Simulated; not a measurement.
Nb$_{2}$O$_{5}$

Input file:

```
crystal:
  lattice:
    - [3.6224811815, 0.0, 0.0]
    - [0.0, 6.2709856455, 2.8269665192]
    - [0.0, -6.2709856455, 2.8269665192]
  atoms:
    - { symbol: Nb, position: [0.5, 0.3402977377, 0.6366094499] }
    - { symbol: Nb, position: [0.5, 0.6366094499, 0.3402977377] }
    - { symbol: O, position: [0.0, 0.4698030257, 0.7392576196] }
    - { symbol: O, position: [0.5, 0.991196223, 0.4234508362] }
    - { symbol: O, position: [0.5, 0.4234508362, 0.991196223] }
    - { symbol: O, position: [0.5, 0.3994191112, 0.3994191112] }
    - { symbol: O, position: [0.0, 0.7392576196, 0.4698030257] }
basis:
  ecutwfc: 420
kpoints:
  mp_grid: { grid: [8, 6, 6] }
  band_path:
    path:
      - [[0.0, 0.0, 0.0], [0.0, 0.5, -0.5], [0.0, 0.30080538, -0.69919462]]
      - [[0.0, -0.30080538, -0.30080538], [0.0, 0.0, 0.0], [-0.5, 0.0, 0.0], [-0.5, -0.30080538, -0.30080538]]
      - [[-0.5, 0.30080538, -0.69919462], [-0.5, 0.5, -0.5], [0.0, 0.5, -0.5]]
      - [[0.0, 0.0, 0.0], [0.0, 0.0, -0.5], [-0.5, 0.0, -0.5], [-0.5, 0.0, 0.0], [-0.5, 0.5, -0.5]]
    npoints: 14
hamiltonian:
  xc: pbe
scf:
  occupations: { method: gaussian, width: 0.02 }
  n_extra_bands: 17
output:
  forces: true
  stress: true
  eigenvalues: true
  populations: true
  dos: { projected: true, de: 0.02, nscf_kmesh: { grid: [12, 9, 9] } }
  bader: true
  write_density: true
  write_potential: true
  elf: true
  volumetric_format: npy
```

Run with:

```sh
dft run input.yaml --threads 1 --pin off --max-ram 2560MiB --backend cpu --events-out ev --progress --plain --runs-dir out
```

Below, planes, directions and counts refer to the conventional cell (a = 3.62 Å, b = 12.54 Å, c = 5.65 Å, α = 90.00°, β = 90.00°, γ = 90.00°).

Space group Amm2; a structure generated by program, which may or may not match a known phase.

Level of theory: DFT PBE, scalar-relativistic, plane waves, PAW.

Core electrons are frozen (PAW), and the valence fields are smoothed inside the atomic spheres.

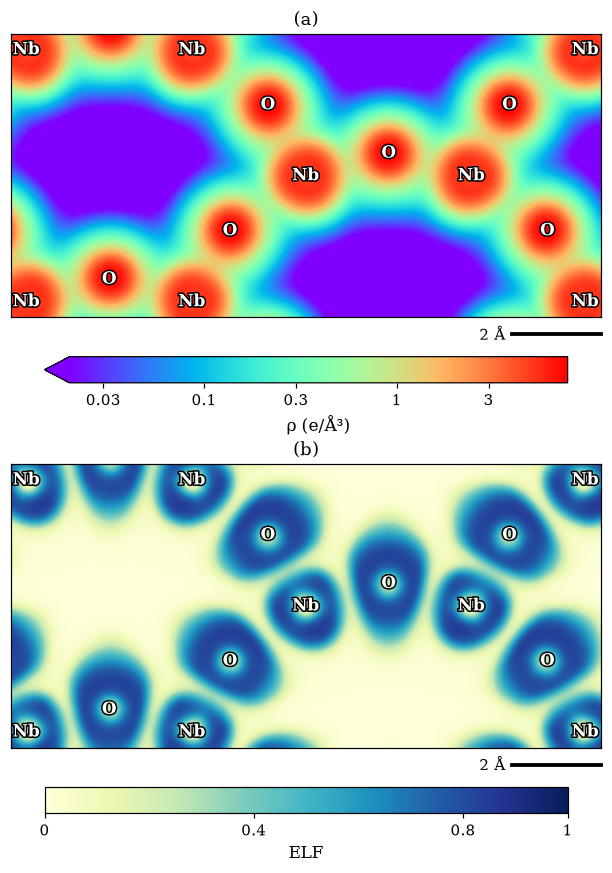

Figure 1. (a) valence charge density (pseudo); (b) electron localisation function on the (100) plane of the conventional cell.

> Interpret the plot.

- The plane passes through Nb and O nuclei.
- Nb–O (1.80 Å): ρ at the midpoint is about 1.4 e/Å³; the ELF peaks at about 0.75 in the valence shell of O, 0.5 Å from its nucleus, and drops to about 0.30 between the two atoms.
- Nb–O (1.93 Å): the density is about 1 e/Å³ at the midpoint; the ELF peaks at about 0.80 in the valence shell of O, 0.6 Å from its nucleus, and drops to about 0.25 between the two atoms: no shared electron pair shows on this line.
- The density dies away to nearly zero in the voids.
- The features right at Nb lie inside the PAW spheres, where the map follows smoothed inner orbitals and isn't to be read closely.

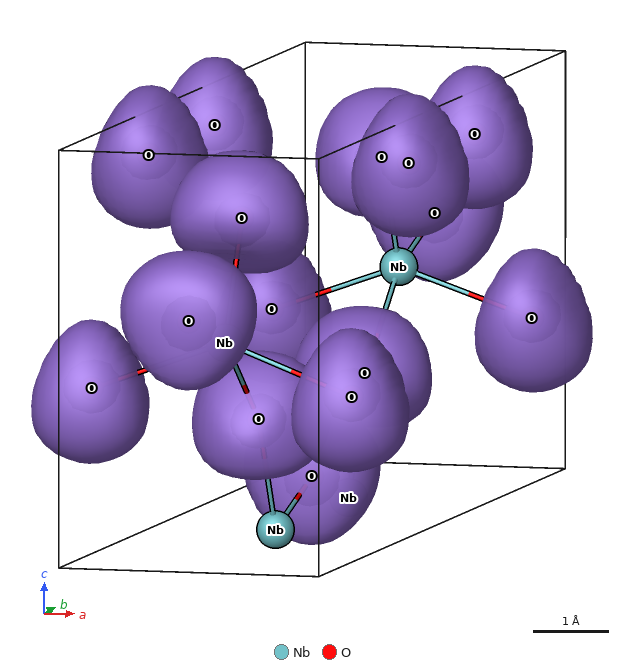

Figure 2. Isosurface of the electron localisation function at 0.7 (purple), seen slightly off an axis. Core shells and regions of very low density are left out. Sticks mark near contacts.

> Identify the bonds, lone pairs and shells in this picture.

The surface consists of ten regions wrapped around O (the valence shell of each), counted in one cell of 14 atoms. Any copies at cell faces, edges or corners count once.

> Does the calculation give a band gap?

It is gapped, with a Kohn–Sham gap of 2.5 eV at the computed k-points (the band edges may lie off the mesh, which would make the gap smaller).

> How much charge does the calculation move between the atoms?

Electrons move from Nb towards O. Bader charges: Nb +2.72 and O −1.09 e.

Cost: the PBE single point behind this (7 atoms in its input) took 4.5 min of wall time on one thread of Arm Neoverse V1, with a peak memory of 0.79 GiB. The host was shared with other jobs. The program was a development build.
